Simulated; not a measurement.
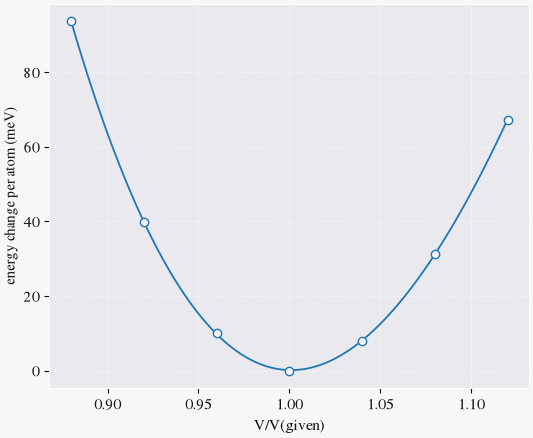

The plot gives the computed energy change per atom against V/V(given) for Ti, space group Im-3m (No. 229).

Cell as given: a = 2.854 Å, b = 2.854 Å, c = 2.854 Å, α = 109.47°, β = 109.47°, γ = 109.47°; 1 atom.

Method: plane-wave DFT, scalar-relativistic PAW made under PBE with cores redone for the functional, no dispersion; the given relaxed cell is scaled uniformly, energy at zero smearing counts from the unscaled cell, pressure at the given Fermi-Dirac smearing is positive in compression. Level: r2SCAN, spin-polarised. The state reached is ferromagnetic.

wave cutoff 500 eV; smearing width 0.05 eV; k mesh 15×15×15.

V(given) is 17.90 Å³/atom.

Give the values behind the plot as a table.

```tsv
V/V(given)	energy change per atom (meV)
0.88	93.63
0.92	39.74
0.96	9.97
1.00	0.00
1.04	8.00
1.08	31.30
1.12	67.29
```

Limits of the calculation: search for a lower magnetic state is off.

Run times: 7 timed runs behind this (r2SCAN equation of state) took 5.8 to 7.4 s of wall time each (median 6.2 s), on 2 threads of Arm Neoverse V2. The hosts were shared, so the times are rough. The program was a development build.
